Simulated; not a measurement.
**SiC$_{2}$: one change and its effect**

System: SiC$_{2}$ (P6/mmm, 3 atoms in the cell).
Method of the first run: Kohn-Sham DFT of a periodic cell, HSE06 form with a typed share of exact exchange, built-in PAW, no spin polarisation.

The structure was built on a prototype by a generator; it need not be a known phase. Text and figures count atoms from 1; the logs count them from 0 in places.

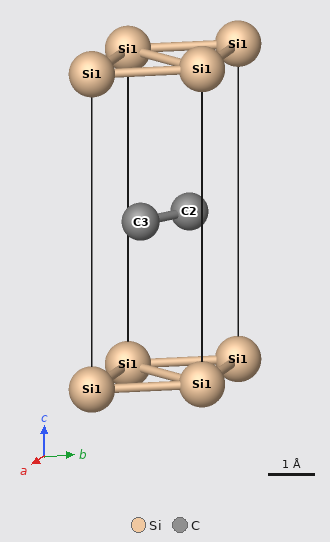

Fig. 1: The structure as given in the input (ball-and-stick view of the cell of the calculation, seen slightly off an axis; atoms are numbered from 1 in the order of the input). An atom can appear more than once, as a periodic image.

### Input file, the first run
```yaml
crystal:
  lattice:
    - [2.46491, 0.0, 0.0]
    - [-1.23245, 2.13467, 0.0]
    - [0.0, 0.0, 7.12745]
  atoms:
    - { symbol: Si, position: [0.0, 0.0, 0.0] }
    - { symbol: C, position: [0.33333, 0.66667, 0.5] }
    - { symbol: C, position: [0.66667, 0.33333, 0.5] }
hamiltonian:
  xc: { exchange: pbe, correlation: pbe, exx: { coeff: 0.2, omega: 0.2 } }
  pseudopotentials: { kind: paw }
kpoints:
  mp_grid: { grid: [6, 6, 2] }
scf:
  occupations: { method: fermi_dirac, width: 0.05 }
output:
  forces: true
  stress: true
  eigenvalues: true
  write_density: true
  write_potential: true
  elf: true
  volumetric_format: npy
```

Hardware: 1 × NVIDIA H100 80GB HBM3, 2 threads of AMD EPYC (Zen 3), 288 GiB of memory available, shared host.

### Output, shortened to warnings, some set-up lines, iterations and results (the first run)
```
Warning: the atoms were moved onto the symmetric positions of the space group found under crystal.symmetry.tolerance 1.0e-5 (fractional; no operation is sought that the atoms, as they stand in a round, miss by more than twice it, and no atom is moved by as much as it), and the run uses the moved positions. Before a round's move an operation carried an atom to 2.46e-5 Å from where it should land, …
Warning: output.stress: scf.convergence.dr2_threshold = 1e-7 eV (the SCF's general default) is looser than the 3e-10 eV advised for a printed stress (1e-10 eV for each atom of the cell: 3). What an SCF threshold leaves in a stress goes as its square root, and in the free energy as the threshold itself, and one threshold admits the most on a small cell: of the crystals measured, under no hybrid …
Warning: output.stress: scf.exx.energy_threshold = 1e-6 eV is looser than the 3e-8 eV advised for a stress under a hybrid functional (1e-8 eV for each atom of the cell: 3). Every SCF of the exchange loop can meet its threshold on dr2 while the loop round them stops early: no threshold on dr2 bounds what that leaves in the stress. Set scf.exx.energy_threshold to 3e-8 eV or tighter. The threshold …
Basis set: ecut = 420 eV, 689 PW (Γ), exchange–correlation on 36×36×96 points (8 copies of the dense FFT grid, shifted against one another)
Symmetry: 24 space group operations
k-points: 14 of 72
Initial density: superposition of atomic densities (neutral atoms: chi_scale 0, normalization atom), corrected by the library's trained network
[...]
SCF iter   1: F=—  HF=-1136.784622 eV  |F-HF|=—  |Δ(HF+E_count)|=         —  Δρ=9.98e-3  dr2=2.01e-1  ethr=1.77e-3  ⟨swp⟩=7.9  Hψ=699  notcnv=0
SCF iter   2: F=—  HF=-1136.763923 eV  |F-HF|=—  |Δ(HF+E_count)|=   2.07e-2  Δρ=5.99e-3  dr2=5.69e-2  ethr=1.68e-3  ⟨swp⟩=3.1  Hψ=303  notcnv=0  defer=1
SCF iter   3: F=—  HF=-1136.756371 eV  |F-HF|=—  |Δ(HF+E_count)|=   7.55e-3  Δρ=1.28e-3  dr2=4.33e-4  ethr=3.79e-6  ⟨swp⟩=3.8  Hψ=549  notcnv=0
SCF iter   4: F=—  HF=-1136.756802 eV  |F-HF|=—  |Δ(HF+E_count)|=   4.31e-4  Δρ=1.69e-4  dr2=9.17e-6  ethr=3.61e-6  ⟨swp⟩=3.0  Hψ=286  notcnv=0
SCF iter   5: F=—  HF=-1136.756822 eV  |F-HF|=—  |Δ(HF+E_count)|=   1.99e-5  Δρ=4.60e-5  dr2=1.12e-6  ethr=7.65e-8  ⟨swp⟩=3.5  Hψ=283  notcnv=0
[... 17 lines ...]
SCF iter   2: F=—  HF=-1137.003297 eV  |F-HF|=—  |Δ(HF+E_count)|=   2.38e-7  Δρ=3.61e-5  dr2=3.36e-6  ethr=2.78e-9  ⟨swp⟩=3.1  Hψ=257  notcnv=0
SCF iter   3: F=—  HF=-1137.003296 eV  |F-HF|=—  |Δ(HF+E_count)|=   2.60e-7  Δρ=1.47e-5  dr2=1.01e-7  ethr=2.78e-9  ⟨swp⟩=2.8  Hψ=243  notcnv=0  defer=1
SCF iter   4: F=—  HF=-1137.003296 eV  |F-HF|=—  |Δ(HF+E_count)|=   6.80e-9  Δρ=5.86e-6  dr2=6.45e-8  ethr=7.79e-10  ⟨swp⟩=2.4  Hψ=235  notcnv=0  defer=1
SCF iter   5: F=-1137.003296 eV  HF=-1137.003296 eV  |F-HF|=3.36e-10  |Δ(HF+E_count)|=   5.50e-9  Δρ=7.13e-7  dr2=4.31e-10  ethr=4.96e-10  ⟨swp⟩=2.1  Hψ=231  notcnv=0  defer=1
SCF 3 converged in 5 iterations: F = -1137.003296 eV  dr2 = 4.31e-10
  Residual-converged pass: ⟨swp⟩=3.1  Hψ=275  notcnv=0  max |occ|·‖R‖ = 2.4e-6 eV (tolerance 2.4e-6 eV)  dr2=4.50e-10  dr2_onsite=1.94e-12  max |Δocc| = 1.1e-10
hybrid outer 2: dexx = +5.776e-8 eV, tail = 2.11e-9 eV, Δε = 1.34e-3 eV (about 3.25e-5 eV left of the loop's levels)
at 2 of the mixer's solves, all of them in the SCFs whose states led to this one, it left a direction of its history that read negative out of its fit and stepped the other way along it
hybrid SCF converged: 2 outer / 15 inner (+9 warm-up), last move |dexx| = 5.78e-8 eV, tail = 2.11e-9 eV
Stability not checked: this state was not tested for a lower state beside it, because the functional holds exact exchange (a hybrid, or Hartree-Fock), whose exchange loop this test does not read (fock_operator; see scf.lower_state_search)
Free energy (F): -1137.003296 eV
Frozen-core exchange: fock
Harris-Foulkes:  -1137.003296 eV  (|F-HF|=3.36e-10)
Internal energy: -1136.991478 eV  (E = F + TS)
E sigma→0 (E₀):  -1136.997387 eV
Entropy (-TS):   -0.011819 eV (-3.940 meV/atom)
Fermi energy:    6.505370 eV
--- Per-component energies (eV) ---
  E_band       = -26.956752
  E_kinetic    = 221.461868
  E_local      = -526.321719  (includes V_loc(G=0)·N_el)
  E_nonlocal   = 79.247262
  E_hartree    = 195.598614
  E_xc         = -128.360049
  E_vxc        = -139.833122  (∫ρ·V_xc dr)
  E_exx        = -18.720143  (= α·E_x^exact, valence–valence)
  E_paw        = -715.121997  (= ΣΔE_a)
  E_vpaw       = -15.267501  (= ΣTr[D̂ρ^β])
  E_aug_tail   = 0.000022  (compensation charges beyond the density's cutoff)
  E_ewald      = -244.700230
  E_core_change = -0.075107  (= ΣΔE_core)
  E_smearing   = -0.011819  (= −TS)
  E_closure    = -0.000000  (closes the sum)
  Σ components = -1137.003296   (vs F -1137.003296, Δ=2.27e-13)
--- Forces (eV/Å), atoms counted from 1 ---
  atom   1  Si    -0.00000000     0.00000000     0.00000000
  atom   2  C     -0.00000000    -0.00000000     0.00000000
  atom   3  C      0.00000000     0.00000000    -0.00000000
  max |Σ_I F_I| component: 1.11e-16 eV/Å
--- Stress (GPa, compression-positive) ---
       -1.649902       0.000000      -0.000000
        0.000000      -1.649902       0.000000
       -0.000000       0.000000       2.737110
  P = ⅓ Tr σ = -0.1876 GPa (-1.876 kbar)
```

The input of the second run differs as follows (lines with − go, lines with + come):
```diff
-  xc: { exchange: pbe, correlation: pbe, exx: { coeff: 0.2, omega: 0.2 } }
+  xc: { exchange: pbe, correlation: pbe, exx: { coeff: 0.1, omega: 0.2 } }
```

How does the second run compare with the first run?

The total energies belong to different methods, so their difference says nothing on which is more stable or more accurate. The pressure goes from −0.19 to 1.24 GPa. The SCF takes 20 iterations against 24.

### Output, shortened to warnings, some set-up lines, iterations and results (the second run)
```
Warning: the atoms were moved onto the symmetric positions of the space group found under crystal.symmetry.tolerance 1.0e-5 (fractional; no operation is sought that the atoms, as they stand in a round, miss by more than twice it, and no atom is moved by as much as it), and the run uses the moved positions. Before a round's move an operation carried an atom to 2.46e-5 Å from where it should land, …
Warning: output.stress: scf.convergence.dr2_threshold = 1e-7 eV (the SCF's general default) is looser than the 3e-10 eV advised for a printed stress (1e-10 eV for each atom of the cell: 3). What an SCF threshold leaves in a stress goes as its square root, and in the free energy as the threshold itself, and one threshold admits the most on a small cell: of the crystals measured, under no hybrid …
Warning: output.stress: scf.exx.energy_threshold = 1e-6 eV is looser than the 3e-8 eV advised for a stress under a hybrid functional (1e-8 eV for each atom of the cell: 3). Every SCF of the exchange loop can meet its threshold on dr2 while the loop round them stops early: no threshold on dr2 bounds what that leaves in the stress. Set scf.exx.energy_threshold to 3e-8 eV or tighter. The threshold …
Basis set: ecut = 420 eV, 689 PW (Γ), exchange–correlation on 36×36×96 points (8 copies of the dense FFT grid, shifted against one another)
Symmetry: 24 space group operations
k-points: 14 of 72
Initial density: superposition of atomic densities (neutral atoms: chi_scale 0, normalization atom), corrected by the library's trained network
[...]
SCF iter   1: F=—  HF=-1136.786395 eV  |F-HF|=—  |Δ(HF+E_count)|=         —  Δρ=9.98e-3  dr2=2.02e-1  ethr=1.77e-3  ⟨swp⟩=7.9  Hψ=699  notcnv=0
SCF iter   2: F=—  HF=-1136.765645 eV  |F-HF|=—  |Δ(HF+E_count)|=   2.07e-2  Δρ=6.04e-3  dr2=5.81e-2  ethr=1.68e-3  ⟨swp⟩=3.1  Hψ=306  notcnv=0  defer=1
SCF iter   3: F=—  HF=-1136.757828 eV  |F-HF|=—  |Δ(HF+E_count)|=   7.82e-3  Δρ=1.28e-3  dr2=4.26e-4  ethr=3.75e-6  ⟨swp⟩=3.9  Hψ=549  notcnv=0
SCF iter   4: F=—  HF=-1136.758264 eV  |F-HF|=—  |Δ(HF+E_count)|=   4.35e-4  Δρ=1.67e-4  dr2=5.92e-6  ethr=3.55e-6  ⟨swp⟩=3.0  Hψ=288  notcnv=0
SCF iter   5: F=—  HF=-1136.758284 eV  |F-HF|=—  |Δ(HF+E_count)|=   2.05e-5  Δρ=3.51e-5  dr2=2.79e-7  ethr=4.93e-8  ⟨swp⟩=3.7  Hψ=296  notcnv=0
[... 13 lines ...]
SCF iter   1: F=—  HF=-1136.875866 eV  |F-HF|=—  |Δ(HF+E_count)|=         —  Δρ=2.44e-5  dr2=1.17e-6  ethr=2.29e-8  ⟨swp⟩=5.1  Hψ=357  notcnv=0
SCF iter   2: F=—  HF=-1136.875866 eV  |F-HF|=—  |Δ(HF+E_count)|=   4.26e-8  Δρ=1.69e-5  dr2=6.75e-7  ethr=9.75e-9  ⟨swp⟩=2.0  Hψ=228  notcnv=0
SCF iter   3: F=—  HF=-1136.875866 eV  |F-HF|=—  |Δ(HF+E_count)|=   5.59e-8  Δρ=4.51e-6  dr2=4.90e-8  ethr=5.59e-9  ⟨swp⟩=2.0  Hψ=228  notcnv=0
SCF iter   4: F=-1136.875866 eV  HF=-1136.875866 eV  |F-HF|=3.62e-10  |Δ(HF+E_count)|=   3.53e-9  Δρ=4.70e-7  dr2=6.22e-10  ethr=3.73e-10  ⟨swp⟩=2.1  Hψ=229  notcnv=0
SCF 3 converged in 4 iterations: F = -1136.875866 eV  dr2 = 6.22e-10
  Residual-converged pass: ⟨swp⟩=3.1  Hψ=267  notcnv=0  max |occ|·‖R‖ = 2.3e-6 eV (tolerance 2.4e-6 eV)  dr2=6.10e-10  dr2_onsite=2.71e-12  max |Δocc| = 3.2e-11
hybrid outer 2: dexx = +2.539e-9 eV, tail = 1.27e-9 eV, Δε = 8.67e-4 eV (about 5.78e-5 eV left of the loop's levels)
hybrid SCF converged: 2 outer / 12 inner (+8 warm-up), last move |dexx| = 2.54e-9 eV, tail = 1.27e-9 eV
Stability not checked: this state was not tested for a lower state beside it, because the functional holds exact exchange (a hybrid, or Hartree-Fock), whose exchange loop this test does not read (fock_operator; see scf.lower_state_search)
Free energy (F): -1136.875866 eV
Frozen-core exchange: fock
Harris-Foulkes:  -1136.875866 eV  (|F-HF|=3.62e-10)
Internal energy: -1136.863907 eV  (E = F + TS)
E sigma→0 (E₀):  -1136.869887 eV
Entropy (-TS):   -0.011959 eV (-3.986 meV/atom)
Fermi energy:    6.526892 eV
--- Per-component energies (eV) ---
  E_band       = -20.790673
  E_kinetic    = 221.835470
  E_local      = -527.648383  (includes V_loc(G=0)·N_el)
  E_nonlocal   = 79.923068
  E_hartree    = 196.032161
  E_xc         = -139.866484
  E_vxc        = -152.814849  (∫ρ·V_xc dr)
  E_exx        = -9.360032  (= α·E_x^exact, valence–valence)
  E_paw        = -713.041734  (= ΣΔE_a)
  E_vpaw       = -15.430738  (= ΣTr[D̂ρ^β])
  E_aug_tail   = 0.000022  (compensation charges beyond the density's cutoff)
  E_ewald      = -244.700230
  E_core_change = -0.037766  (= ΣΔE_core)
  E_smearing   = -0.011959  (= −TS)
  E_closure    = 0.000000  (closes the sum)
  Σ components = -1136.875866   (vs F -1136.875866, Δ=-2.27e-13)
--- Forces (eV/Å), atoms counted from 1 ---
  atom   1  Si     0.00000000     0.00000000     0.00000000
  atom   2  C     -0.00000000    -0.00000000     0.00000000
  atom   3  C      0.00000000     0.00000000    -0.00000000
  max |Σ_I F_I| component: 3.70e-17 eV/Å
--- Stress (GPa, compression-positive) ---
        0.444804       0.000000      -0.000000
        0.000000       0.444804       0.000000
       -0.000000       0.000000       2.837608
  P = ⅓ Tr σ = 1.2424 GPa (12.424 kbar)
```

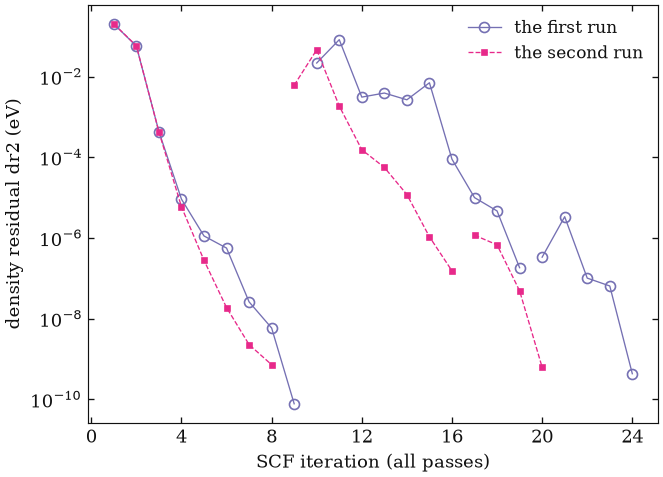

Fig. 2: Convergence of the two runs: density residual dr2 against the SCF iteration. A break in a curve parts two SCF passes. The first run takes 24 iterations in all, and the second run takes 20.

### The two runs side by side

| quantity | the first run | the second run |
| --- | --- | --- |
| outcome | converged | converged |
| free energy per atom (eV) | −379.0011 | −378.9586 |
| energy per atom, smearing taken to zero (eV) | −378.9991 | −378.9566 |
| gap on the mesh (eV) | 0.00 | 0.00 |
| pressure (GPa) | −0.19 | 1.24 |
| largest force (eV/Å) | 0.000 | 0.000 |
| SCF iterations | 24 | 20 |
| irreducible k-points | 14 | 14 |
| plane waves at Γ | 689 | 689 |
| wall time (shared host) | 8.3 s | 10 s |

For both runs: Warnings: the exchange loop's threshold is looser than advised for the stress; the SCF threshold is looser than advised for the printed stress; the structure was made exactly symmetric. The k-point mesh may be coarse for a cell of this size, so the results may not be converged.
